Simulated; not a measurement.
```xyz
4
Lattice="3.2404 0.0000 0.0000 0.0000 3.2404 0.0000 0.0000 0.0000 6.4809" Properties=species:S:1:pos:R:3 pbc="T T T"
W     0.0000    0.0000    0.0000
S     1.6202    1.6202    1.6202
W     0.0000    0.0000    3.2404
S     1.6202    1.6202    4.8607
```

Space group Pm-3m (the run itself found P4/mmm); started from the CsCl (B2) prototype, which need not be the ambient phase; computed pressure about 14 GPa in this cell; Hubbard U of 6.2 eV on W d only; the program warned that a lower state may break the symmetry; spin-polarised.

These are results of DFT PBE+U, scalar-relativistic, plane waves, PAW, not measurements.

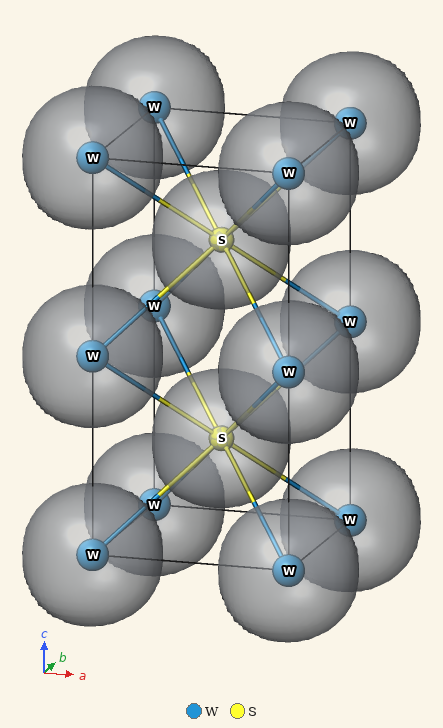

WS. Isosurface of the valence electron density at 0.4 e/Å³ (grey), seen slightly off an axis. Sticks mark near contacts.

Core electrons are frozen (PAW), and the valence fields are smoothed inside the atomic spheres.

> How is the density connected at this value?

At this value the density breaks into separate islands; it holds about 75 % of the electrons treated as valence (semicore included). It bridges none of the near contacts. It is pinched off along the sampled W–S (2.81 Å) contacts. On the grid the lowest density along these lines, outside the cores, is 0.28 e/Å³ (W–S, 2.81 Å).

> How are the moments arranged in this solution?

Antiferromagnetic in this solution, which needn't be the ground state, with some nearest magnetic neighbours parallel and some opposed; site moments W: +2.6 μB and −2.6 μB in one cell of 4 atoms.

> Metal or insulator at this level of theory?

It has no gap at the Fermi level in this calculation; for some compounds with open d or f shells that is a failure of the functional, or of the magnetic order tried, and not a property.

Timing: the PBE+U single point behind this (4 atoms in its input) took 6 min of wall time on one thread of AMD EPYC (Zen 3), with a peak memory of 1.1 GiB. The command was `dft run input.yaml --threads 1 --pin off --max-ram 2560MiB --backend cpu --events-out ev --progress --plain --runs-dir out`. The host was shared, and the program was a development build.
